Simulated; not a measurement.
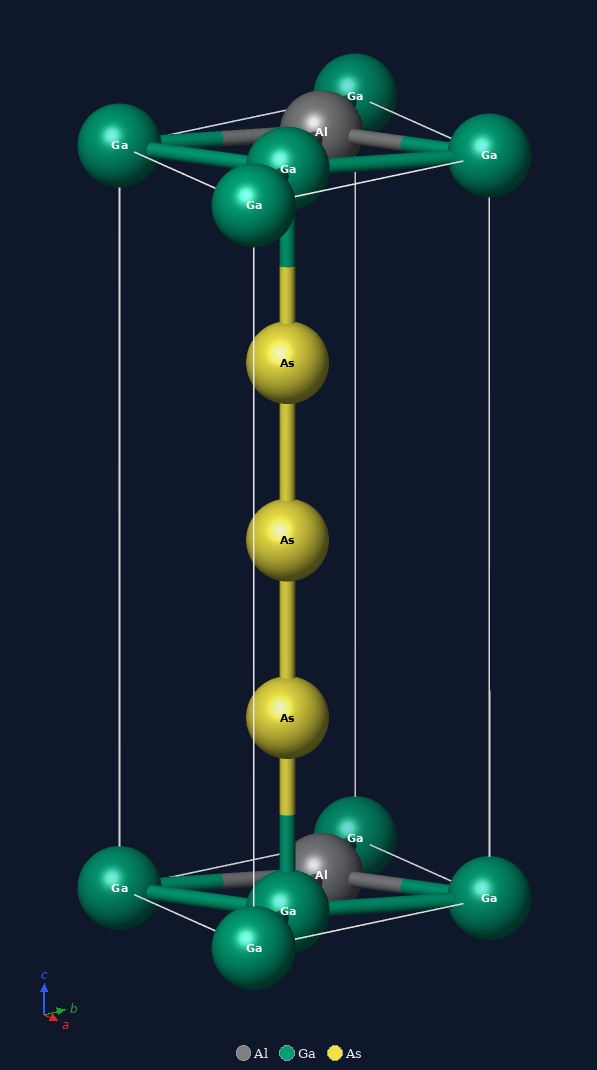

This ball-and-stick model is shown slightly off an axis. The lines enclose the conventional unit cell; boundary atoms appear with their images. Cell: a = 4.79 Å, b = 4.79 Å, c = 9.63 Å, α = 90.00°, β = 90.00°, γ = 120.00°.

Origin of the cell: a random cell made by a generator, so it need not be a real form of the compound. Earlier steps of the study may have refined or changed the cell and positions. It was run through an electronic-structure code as a DFT input.

Question: In words:

Answer: Its composition is AlGa$_{2}$As$_{3}$. The symmetry is that of P-6m2 (No. 187), on a primitive hexagonal lattice. It has 6 atoms to the cell (1 Al, 2 Ga, 3 As). The Al atoms are each bonded to six Ga at about 2.8 Å. Ga takes two kinds of site: 1e with three Al, three Ga and two As (about 2.8 Å to Al, 2.8 Å to Ga, 2.5 Å to As); 1a with three Al and three Ga (about 2.8 Å to Al, 2.8 Å to Ga). As takes two kinds of site: 2i with one Ga and one As in a nearly linear arrangement (about 2.5 Å to Ga, 2.3 Å to As); 1f with two As in a linear arrangement at about 2.3 Å. The bonds build a three-dimensional framework.

Theory: DFT PBE, scalar-relativistic, plane waves, PAW. Numerical settings: a cutoff energy of 420 eV, Brillouin-zone sampling on a 12×12×4 mesh, Gaussian smearing of 0.1 eV, no spin polarisation.

Question: What is the electronic character?

Answer: No gap: in this calculation bands cross the Fermi level.

Question: Give the Bader charge of each element.

Answer: Al +0.63 e; Ga -0.12 to -0.06 e; As -0.25 to +0.04 e.

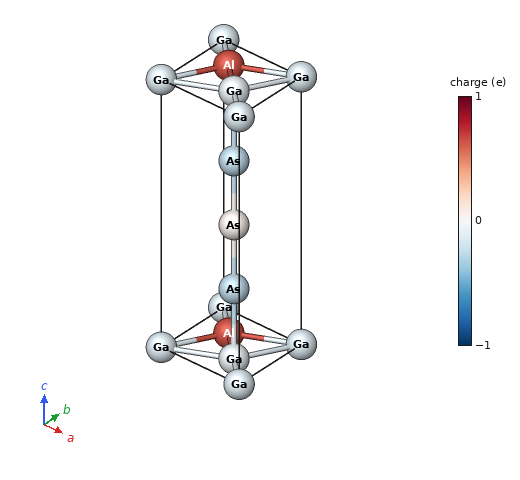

The atoms coloured by those charges. The run's cell of 6 atoms is drawn.

Question: Are forces and stress small enough to call this relaxed?

Answer: Yes. All forces vanish to within 0.01 eV/Å. The pressure is 0.0 GPa, close to zero.

The PBE single point behind this (6 atoms in its input) needed 5.5 min (wall time) on one thread of AMD EPYC (Zen 3), with a peak memory of 1 GiB. Launch command: `dft run input.yaml --threads 1 --pin off --max-ram 2560MiB --backend cpu --events-out ev --progress --plain --runs-dir out`. The host was shared, and the program was a development build.
